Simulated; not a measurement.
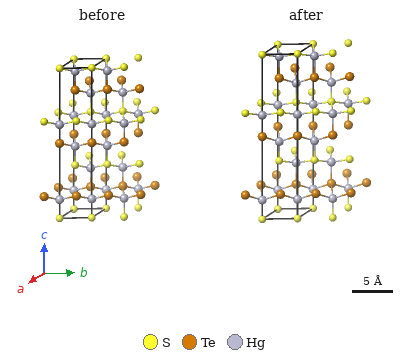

The structure of a crystal of Hg$_{2}$TeS (a generated structure, set up in R3m) before (left) and after (right) a relaxation, at one scale.

A ball-and-stick model of the conventional cell (3 times the calculation's cell), repeated 1 × 2 × 1 with one cell outlined, seen from a free direction. Lengths and directions refer to the drawn axes.

The calculation used DFT, PBE, plane waves, PAW. Set-up: plane-wave cutoff 420 eV; k-point mesh 6 × 6 × 6; occupations fermi dirac; smearing width 0.02 eV; no spin polarisation; cell and atoms relaxed; force threshold 0.005 eV/Å.

**Describe what moved and what it gained.**

The atom that moves furthest relative to the cell is a Hg atom (0.19 Å along −c). By element the largest moves are Hg 0.19 Å, Te 0.04 Å, S 0.01 Å. Cell: a = b 4.090 → 4.471 Å (+9.3 %), c 20.035 → 21.993 Å (+9.8 %). Volume +31.2 %. Among the contacts that change: Hg–Te 2.504 → 2.864 Å, Hg–Te 2.504 → 2.825 Å, Hg–S 2.504 → 2.689 Å, Hg–S 2.504 → 2.568 Å. Bond angles that change, for instance: Te–Hg–Te 109.5° → 104.6°, Hg–Te–Hg 109.5° → 104.6°, S–Hg–Te 109.5° → 114.0°. The space group stays R3m (No. 160). The energy falls by 493 meV per atom in 7 accepted moves (9 points after the start). Largest force component: 2.1 eV/Å at the start, 0.00079 eV/Å at the end. The pressure goes from 24.07 to 0.02 GPa. At 2 points the geometry stayed and the basis and grid were re-selected for the new cell (energy shift of 3.0 meV per atom at most each time). The run took roughly 3 core-minutes on a shared host.
